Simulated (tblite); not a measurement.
## In₂SbAs: single-point calculation

System: In₂SbAs (P3m1, 4 atoms in the cell).
Method: GFN1-xTB tight binding on a periodic cluster of cells at the zone centre (tblite 0.8.0).

The structure was built on a prototype by a generator; it need not be a known phase. The run did not end well. The geometry comes from this level: r2SCAN.

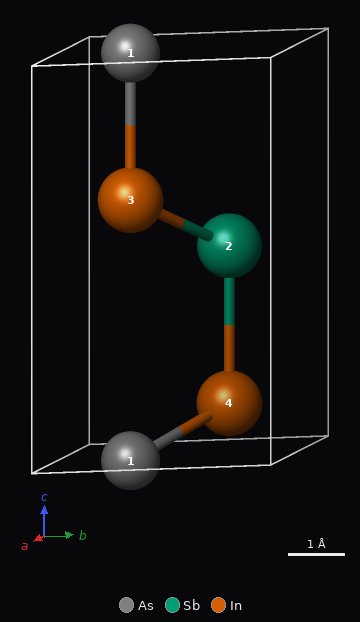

Figure 1. The input geometry (ball-and-stick view of the cell of the calculation, seen slightly off an axis; atoms are numbered from 1 in the order of the input). Near neighbours in the crystal (not all of them lie inside the picture): As has 4 In at 2.65 to 2.71 Å; Sb has 4 In at 2.79 to 2.84 Å; In has 1 As at 2.65 Å and 3 Sb at 2.79 Å; In has 3 As at 2.71 Å and 1 Sb at 2.84 Å.

### Input
```python
import json
from ase import Atoms
from ase.build import make_supercell
from ase.units import Bohr, GPa, Hartree
from tblite.interface import Calculator

atoms = Atoms(['As', 'Sb', 'In', 'In'],
              cell=[[4.470191, 0.0, 0.0], [-2.235096, 3.871299, -0.0], [0.0, -0.0, 7.36001]],
              scaled_positions=[[0.666667, 0.333333, 0.000884], [0.333333, 0.666667, 0.49751], [0.666667, 0.333333, 0.640379], [0.333333, 0.666667, 0.111227]],
              pbc=True)
cluster = make_supercell(atoms, [[3, 0, 0], [0, 3, 0], [0, 0, 2]])
calc = Calculator('GFN1-xTB', cluster.numbers, cluster.positions / Bohr, lattice=cluster.cell[:] / Bohr, periodic=cluster.pbc)
calc.set('temperature', 0.02 / Hartree)
calc.set('max-iter', 150)
res = calc.singlepoint()
levels = res.get('orbital-energies') * Hartree
nv = round(res.get('orbital-occupations').sum() / 2)
cells = len(cluster) // len(atoms)
out = {'energy_per_cell': res.get('energy') * Hartree / cells, 'homo': levels[nv - 1], 'lumo': levels[nv],
       'stress': (-res.get('virial') * Hartree / cluster.get_volume() / GPa).tolist(), 'charges': res.get('charges')[:len(atoms)].tolist(), 'electrons': 2 * nv / cells}
json.dump(out, open('results.json', 'w'))
for key, value in out.items():
    print(key, value)
```

Machine: 1 thread of Intel Xeon @ 2.50GHz (Skylake/Cascade Lake), 64 GiB of memory available, shared host.

Launched with:
```bash
python run.py
```

### Log
```
------------------------------------------------------------
  cycle        total energy    energy error   density error
------------------------------------------------------------
      1     0.2749806701313E-02   0.0000000E+00             NaN
------------------------------------------------------------

tblite.exceptions.TBLiteRuntimeError: (sygvd) failed to solve eigenvalue problem. info=180
```

### Outcome

```json
{"quantity": "outcome", "value": "ended with an error"}
{"quantity": "space group (tolerance 0.01 Å)", "value": "P3m1 (156)"}
{"quantity": "wall time", "value": "2.1 s"}
{"quantity": "peak memory", "value": "0.14 GiB"}
```

The run ended with an error.
